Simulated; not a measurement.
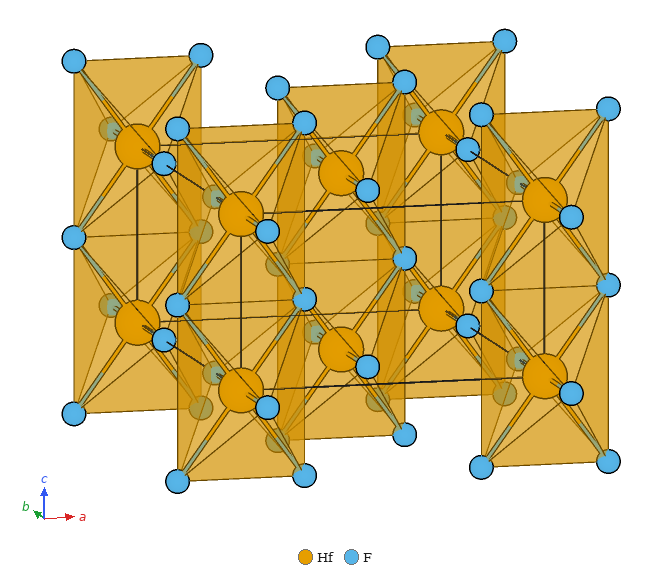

Structure drawing (polyhedral), viewed slightly off an axis. The lines enclose the conventional unit cell; boundary atoms appear with their images. Some neighbours outside the box are added. Cell: a = 5.95 Å, b = 7.60 Å, c = 3.39 Å, α = 90.00°, β = 90.00°, γ = 90.00°.

The initial geometry was a structure type filled with these elements by a generator (whether the compound takes this form wasn't checked). Earlier steps of the study, as a rule a relaxation of our own, may have changed the cell and positions, so they can lie some per cent off the listed ones. An electronic-structure calculation with the program was run on it.

### What is this?

It has the composition HfF₄. Space group: Cmmm (No. 65). Lattice: base-centred orthorhombic. One cell contains 2 Hf, 8 F, 10 atoms in all. The polyhedra are HfF6 octahedra; they share edges. The neighbours of Hf are six F in a distorted octahedral arrangement at about 1.9 to 2.1 Å. F takes two kinds of site: 4h with two Hf in a bent arrangement at about 2.1 Å; 4i with one Hf at about 1.9 Å. Not all metal-metal contacts are counted. The bonds build HfF4 chains along [001].

Computational set-up: unnamed code, DFT PBE, scalar-relativistic, plane waves, PAW, E_cut = 420 eV, k-points about 0.23 Å⁻¹ apart, Gaussian smearing of 0.02 eV, no spin polarisation.

### How large a gap does the method give, if there is one?

An insulator at this level, with a gap of 5.55 eV, direct.

### State the Bader charges by element.

Hf +2.84 e; F -0.71 e.

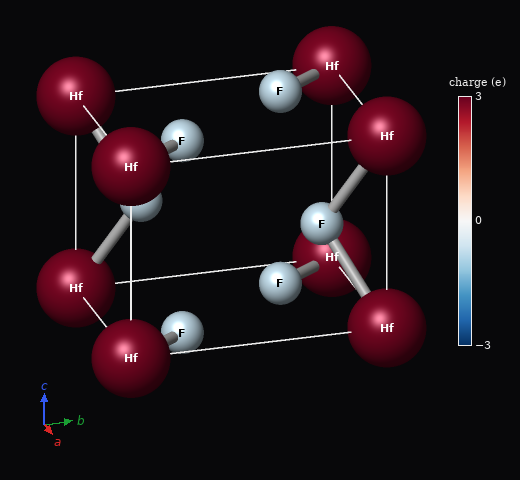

The atoms coloured by those charges. The run's cell of 5 atoms is drawn, so axes and origin can differ from the first picture.

### Has the structure come to rest?

Yes. All forces vanish to within 0.01 eV/Å. The pressure is 0.0 GPa, close to zero.
